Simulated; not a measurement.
System: Ga, space group Pm-3m (No. 221).

Starting cell:
```yaml
crystal:
  lattice:
    - [2.71613, 0.00000, 0.00000]
    - [0.00000, 2.71613, 0.00000]
    - [0.00000, 0.00000, 2.71718]
  atoms:
    - { symbol: Ga, position: [0.00000, 0.00000, 0.00000] }
```

One of the inputs:
```
crystal:
  lattice:
    - [2.7643261576, 0.0, 0.0]
    - [0.0, 2.7643261576, 0.0]
    - [0.0, 0.0, 2.6605426123]
  atoms:
    - { symbol: Ga, position: [0.0, 0.0, 0.0] }
basis:
  ecutwfc: 420
kpoints:
  mp_grid: { grid: [20, 20, 20] }
hamiltonian:
  xc: pbe
scf:
  occupations: { method: gaussian, width: 0.1 }
output:
  forces: true
  stress: true
  eigenvalues: true
relax:
  adjacent_minimum: "off"
  f_tol: 0.01
  max_steps: 80
  cell: { stress_tol: 0.05 }
```

Run as:
```bash
dft run input.yaml --threads 1 --pin off --max-ram 2048MiB --backend cpu --events-out ev --progress --plain --runs-dir out
```

How it was computed, with an electronic-structure code: third-order Birch-Murnaghan fit to density functional energies at scaled volumes of the given relaxed cell, shape and atoms relaxed at each volume (as far as symmetry leaves them free); energies count from the fitted minimum; plane waves with PAW datasets, Γ-centred k mesh. Level: PBE, no spin polarisation.

- wave cutoff: 420 eV
- k mesh: 20×20×20
- occupations: Gaussian
- smearing width: 0.1 eV

What does the calculation give for the energy above the minimum and pressure against volume? The volume takes the values 17.640, 18.242, 18.843, 19.444, 20.046, 20.647, 21.248, 22.050 Å³/atom.

A third-order Birch–Murnaghan fit gives V0 = 20.04 Å³/atom, B0 = 46 GPa and B′ = 5.6. The energy above the minimum is 54.6 meV/atom at volume 17.640 Å³/atom and 23.5 meV/atom at 22.050 Å³/atom; the lowest computed point is at volume 20.046 Å³/atom (0.2 meV/atom). The pressure falls from 8.34 GPa at volume 17.640 Å³/atom to −3.39 GPa at 22.050 Å³/atom, and changes sign near 20.06 Å³/atom. The solid is metallic at every point.

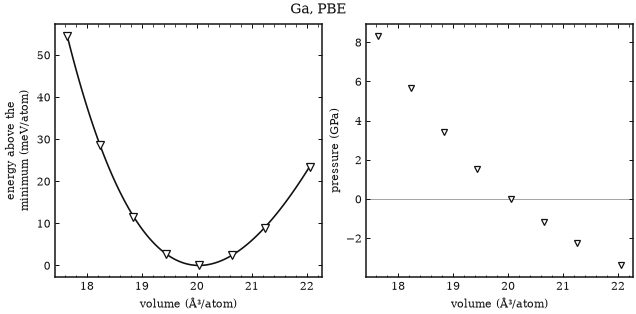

Wall-clock times, where recorded: PBE fixed-volume relaxation (7 runs), 20 to 22 s each; PBE cell relaxation, 54 s. They ran on one thread of Arm Neoverse V1. The times give a sense of scale, and aren't a controlled comparison. The hosts were shared, so the times are rough. The program was a development build.
